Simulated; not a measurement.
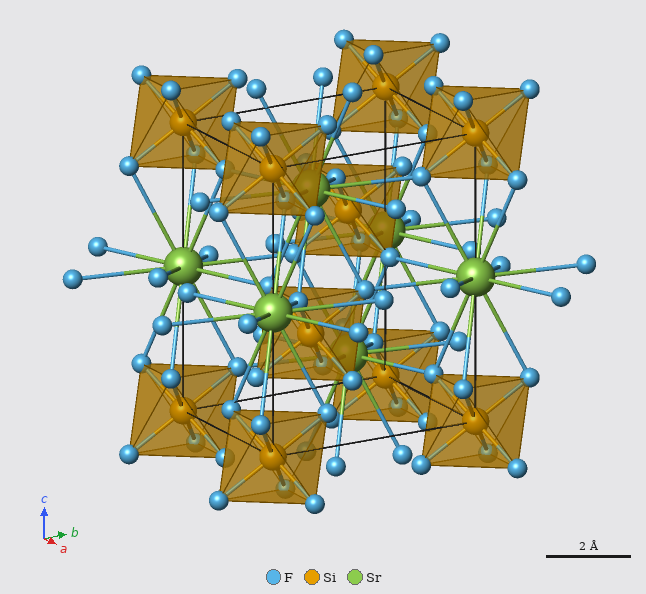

This polyhedral model is shown slightly off an axis. Lines trace the edges of the conventional unit cell. Some neighbours outside the box are added. Cell: a = 7.16 Å, b = 7.16 Å, c = 6.99 Å, α = 90.00°, β = 90.00°, γ = 120.00°.

The model is a generated cell, made by putting these elements into a known structure type (the compound may or may not exist in this form); its atoms and cell weren't optimised. A calculation with the program used it as input.

> Characterise what is shown.

The material is SrSiF$_{6}$. It is rhombohedral (trigonal R), space group R-3m (No. 166). One cell contains 3 Sr, 3 Si, 18 F, 24 atoms in all. The polyhedra are SiF6 octahedra; they share no atoms with one another. F is coordinated by two Sr and one Si (about 2.8 Å to Sr, 1.7 Å to Si). The neighbours of Si are six F in an octahedral arrangement at about 1.7 Å. Around each Sr lie twelve F at about 2.8 Å. With all bonds counted the structure is a three-dimensional framework. Leaving out the bonds to Sr, what remains is separate SiF6 groups.

Method used: DFT, PAW plane waves, r2SCAN. It ran with a basis cut at 500 eV, k-points about 0.23 Å⁻¹ apart, Fermi-Dirac smearing of 0.1 eV, no spin polarisation.

> What does the calculation say: metal or gapped?

An insulator at this level, with a gap of 7.96 eV on the k-mesh.

> Give the Bader charge of each element.

Sr +1.82 e; Si +3.42 e; F -0.87 e.

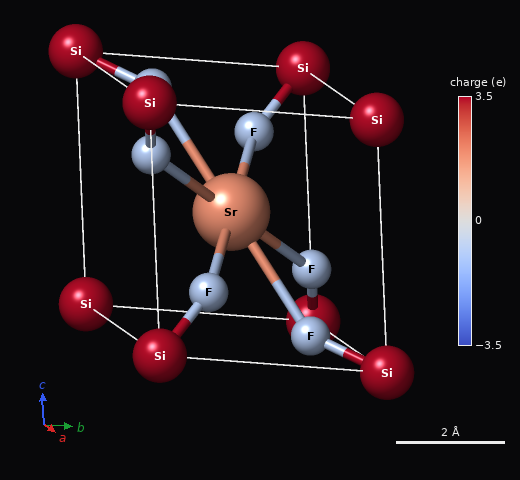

The atoms coloured by those charges. The run's cell of 8 atoms is drawn, so axes and origin can differ from the first picture.

> Is this an equilibrium geometry for the method given?

No. The largest force is 0.65 eV/Å, on F. The pressure is -2.7 GPa, so the cell would contract.

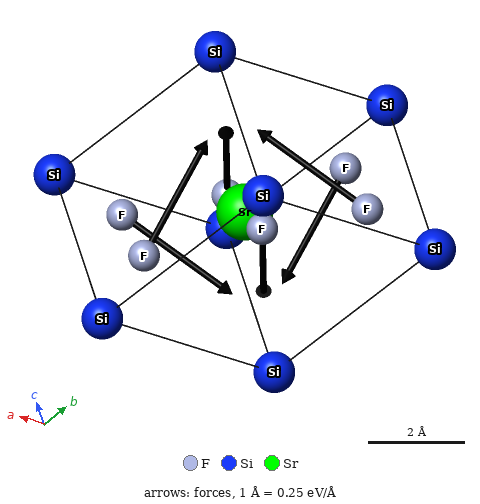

The forces as arrows. The run's cell of 8 atoms is drawn, so axes and origin can differ from the first picture.

Run time: the run behind this (8 atoms in its input) needed 96 s of wall time on one thread (processor not recorded). The program was a development build.
